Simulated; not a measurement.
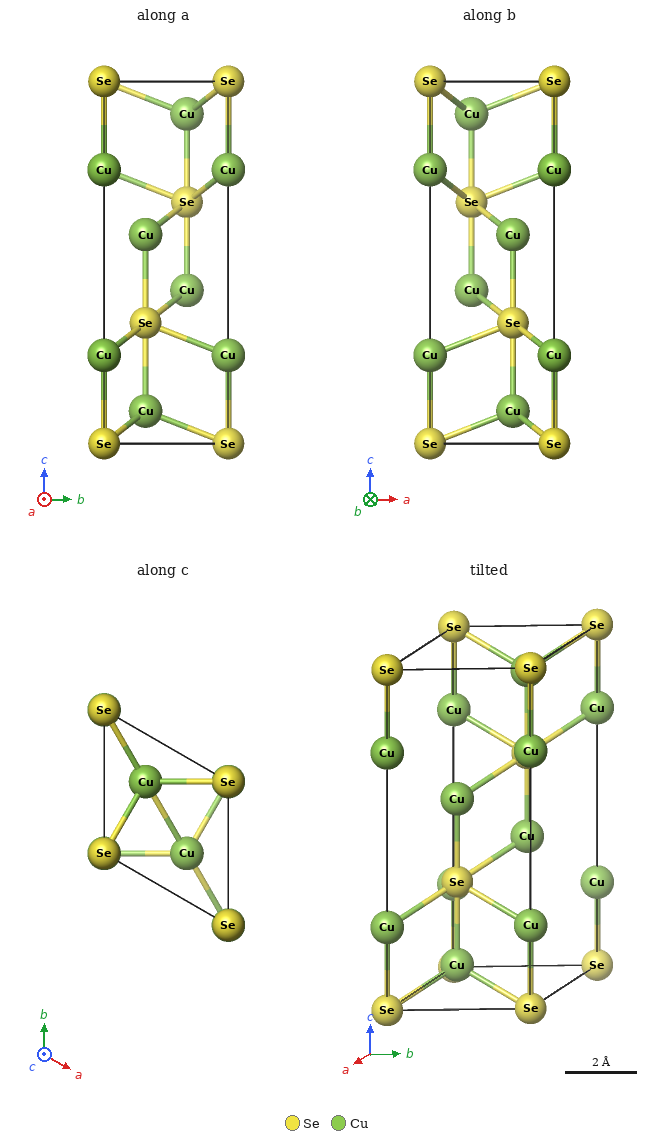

The crystal in a ball-and-stick representation, seen along the a axis, along the b axis, along the c axis and slightly off an axis. The wireframe shows the conventional unit cell.

Lattice parameters: a = 4.084 Å, b = 4.084 Å, c = 10.303 Å, α = 90.00°, β = 90.00°, γ = 120.00°. Put a along x and b in the xy plane.

> Put the structure into a POSCAR file, with free fractional coordinates to two decimals.

```
Se Cu
1.0
     4.084    0.000    0.000
    -2.042    3.536    0.000
     0.000    0.000   10.303
Se Cu
3 6
Direct
  0.00 0.00 0.00
  0.6667 0.3333 0.3333
  0.3333 0.6667 0.6667
  0.3333 0.6667 0.91
  0.00 0.00 0.76
  0.00 0.00 0.24
  0.6667 0.3333 0.09
  0.6667 0.3333 0.58
  0.3333 0.6667 0.42
```

It derives from a structure type filled with these elements by a generator (whether the compound takes this form wasn't checked). The cell was then strained or its atoms displaced on purpose. It was the input of a calculation with the program.

The PBE single point behind this (3 atoms in its input) took 1.7 s of wall time on 4 threads of Arm Neoverse V2, with a peak memory of 0.37 GiB. Command: `dft run input.yaml --threads 4 --pin off --max-ram 4608MiB --backend cpu --events-out ev --progress --plain --runs-dir out`. The host was shared, and the program was a development build.
